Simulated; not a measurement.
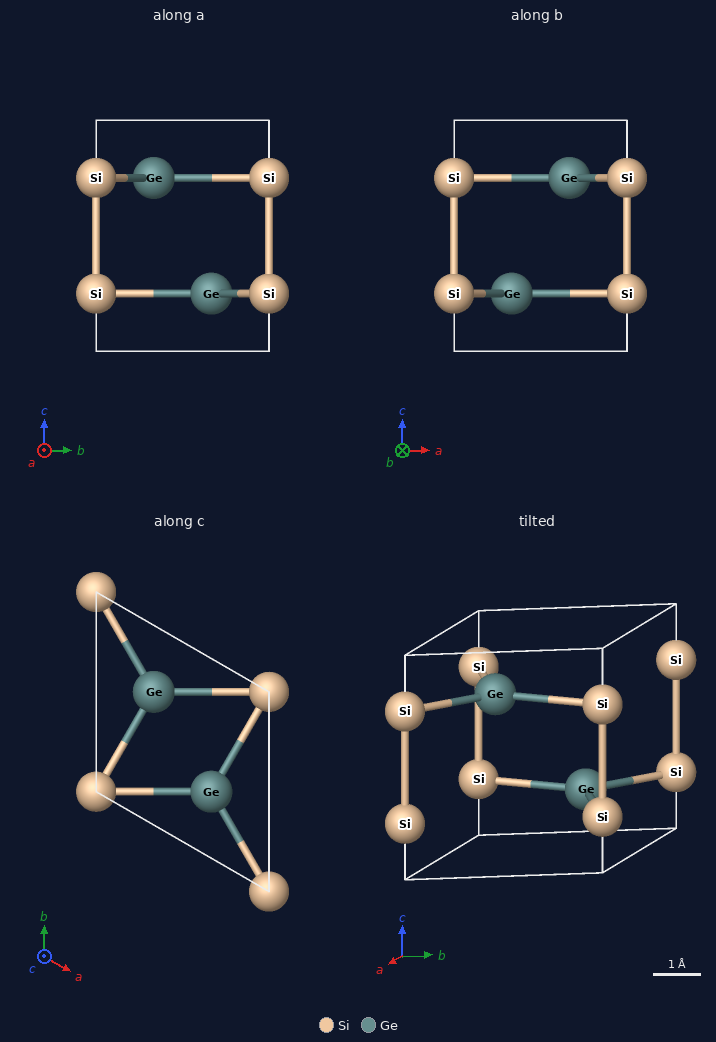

Drawn in the ball-and-stick manner and seen along the a axis, along the b axis, along the c axis and slightly off an axis. Lines trace the edges of the conventional unit cell.

Lattice parameters: a = 4.294 Å, b = 4.294 Å, c = 4.973 Å, α = 90.00°, β = 90.00°, γ = 120.00°. Put a along x and b in the xy plane.

Q: Turn the picture into a POSCAR file.

A:
```
Si Ge
1.0
     4.294    0.000    0.000
    -2.147    3.719    0.000
     0.000    0.000    4.973
Si Ge
2 2
Direct
  0.0000 0.0000 0.2500
  0.0000 0.0000 0.7500
  0.3333 0.6667 0.2500
  0.6667 0.3333 0.7500
```

It derives from a structure type filled with these elements by a generator (whether the compound takes this form wasn't checked). Atoms and cell were optimised with the program, DFT PBE, scalar-relativistic, plane waves, PAW.

Time and hardware: the PBE cell relaxation behind this (4 atoms in its input) needed 44 s (wall time) on one thread of Arm Neoverse V2, with a peak memory of 0.45 GiB. The host was shared with other jobs. The program was a development build.
